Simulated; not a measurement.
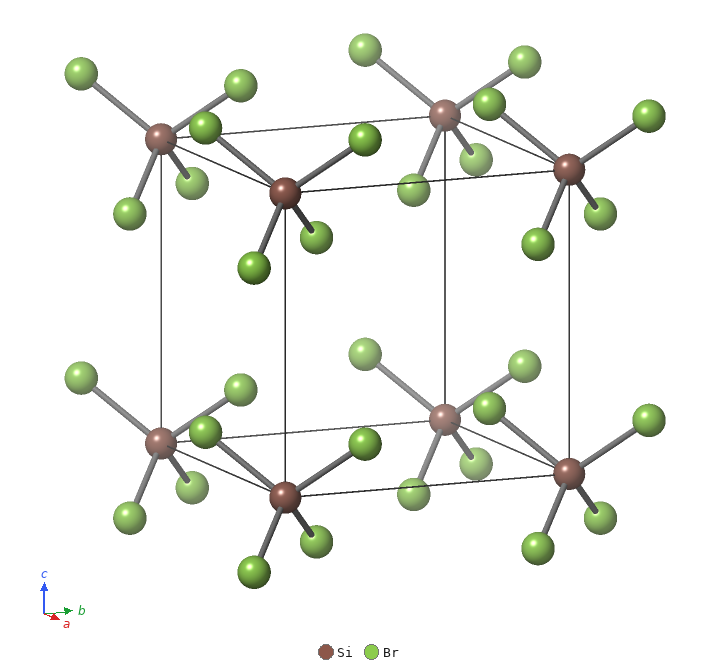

A ball-and-stick rendering, viewed slightly off an axis. One conventional unit cell is framed, with atoms on its boundary repeated. Some neighbours outside the box are added. Cell: a = 6.53 Å, b = 6.53 Å, c = 6.53 Å, α = 90.00°, β = 90.00°, γ = 90.00°.

It goes back to a structure type filled with these elements by a generator (whether the compound takes this form wasn't checked). Earlier steps of the study may have refined or changed the cell and positions. It was the input of a calculation with the program.

State composition, symmetry and coordination.

Answer. The material is SiBr$_{4}$. Its lattice is primitive cubic, its space group P-43m (No. 215). With Z = 1, the cell contains 1 Si, 4 Br. The neighbours of Si are four Br in a tetrahedral arrangement at about 2.2 Å. The coordination shell of Br holds one Si at about 2.2 Å. The bonds build separate SiBr4 groups.

Level of theory and settings: DFT PBE, scalar-relativistic, plane waves, PAW, a basis cut at 420 eV, a 4×4×4 k-point grid, Gaussian smearing of 0.02 eV, no spin polarisation.

Predict the gap.

Answer. An insulator at this level, with a gap of 4.07 eV, indirect.

What charge does Bader's analysis assign to each element?

Answer. Si +2.52 e; Br -0.63 e.

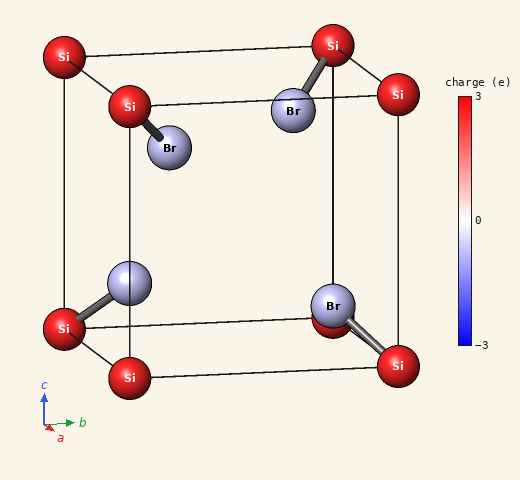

The atoms coloured by those charges. The run's cell of 5 atoms is drawn.

Is the structure in equilibrium?

Answer. Yes. The largest force is 0.01 eV/Å. The pressure is 0.0 GPa, close to zero.

The PBE single point behind this (5 atoms in its input) took 95 s of wall time on one thread of Arm Neoverse V1, with a peak memory of 0.59 GiB. Launch command: `dft run input.yaml --threads 1 --pin off --max-ram 2048MiB --backend cpu --events-out ev --progress --plain --runs-dir out`. The host was shared with other jobs. The program was a development build.
